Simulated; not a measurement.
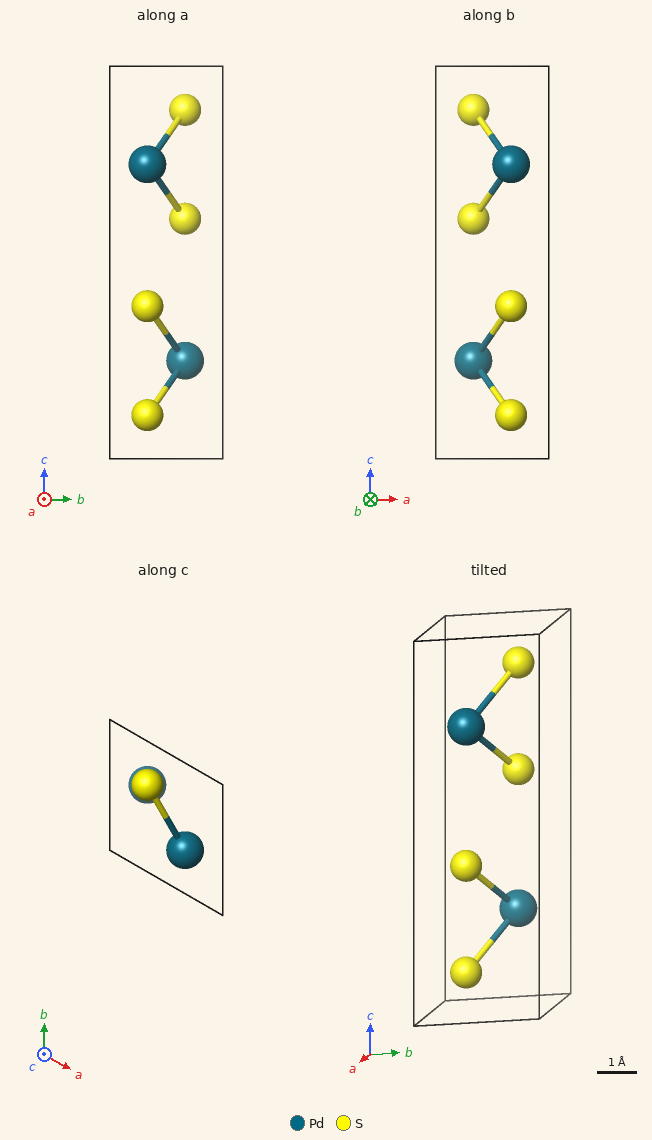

Drawn in the ball-and-stick manner and seen along the a axis, along the b axis, along the c axis and slightly off an axis. The wireframe shows the conventional unit cell.

Lattice parameters: a = 3.418 Å, b = 3.418 Å, c = 10.273 Å, α = 90.00°, β = 90.00°, γ = 120.00°.

### Give the structure in the form of a table of Wyckoff sites, with free fractional coordinates to two decimals.

Space group P6_3/mmc (No. 194).
| atom | site | x | y | z |
| --- | --- | --- | --- | --- |
| Pd | 2c | 0.6667 | 0.3333 | 0.75 |
| S | 4f | 0.3333 | 0.6667 | 0.89 |

It goes back to a structure type filled with these elements by a generator (whether the compound takes this form wasn't checked). Earlier steps of the study, as a rule a relaxation of our own, may have changed the cell and positions, so they can lie some per cent off the listed ones. The program was used for an electronic-structure calculation on it.

Timing: the PBE+D3(BJ) single point behind this (6 atoms in its input) took 20 s (wall time) on one thread of Intel Xeon at 2.5 GHz (Skylake/Cascade Lake), with a peak memory of 0.43 GiB. The host was shared with other jobs. The program was a development build.
